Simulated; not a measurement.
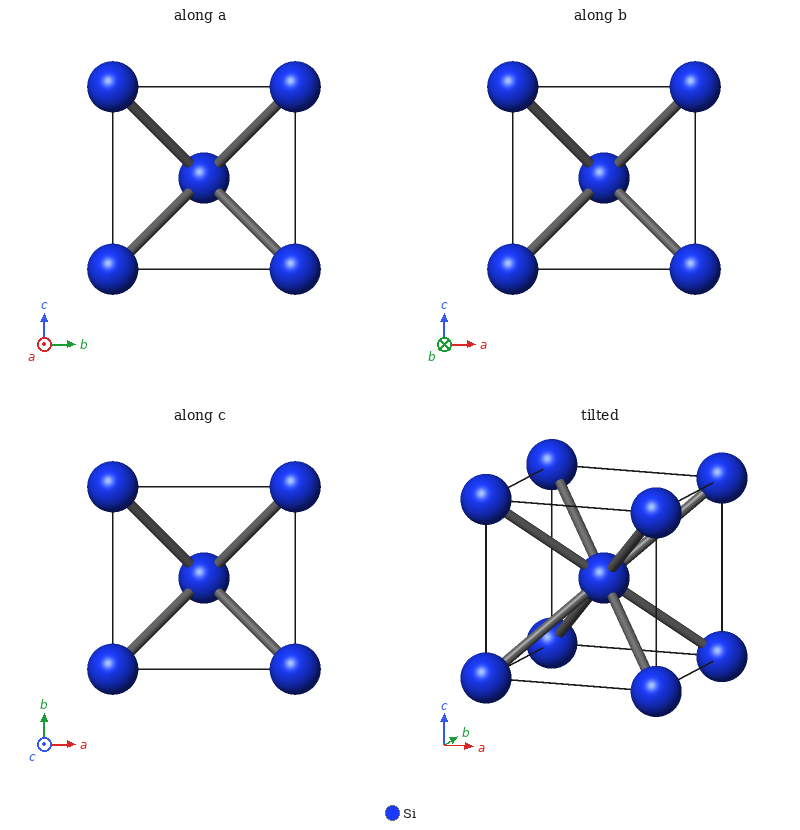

Ball-and-stick representation of a periodic structure, projected along the a axis, along the b axis, along the c axis and slightly off an axis. One conventional unit cell is framed, with atoms on its boundary repeated.

Lattice parameters: a = 3.085 Å, b = 3.085 Å, c = 3.085 Å, α = 90.00°, β = 90.00°, γ = 90.00°. Put a along x and b in the xy plane.

### Write down what is shown as a POSCAR file.

```
Si
1.0
     3.085    0.000    0.000
     0.000    3.085    0.000
     0.000    0.000    3.085
Si
2
Direct
  0.0000 0.0000 0.0000
  0.5000 0.5000 0.5000
```

Its origin is a structure type filled with this element by a generator (whether the element takes this form wasn't checked). Earlier steps of the study may have refined or changed the cell and positions. The program was used for an electronic-structure calculation on it.

Timing: the r2SCAN equation of state behind this took 3.6 s (wall time) on one thread of Intel Xeon Platinum 8259CL (Skylake/Cascade Lake). The host was shared with other jobs. The program was a development build.
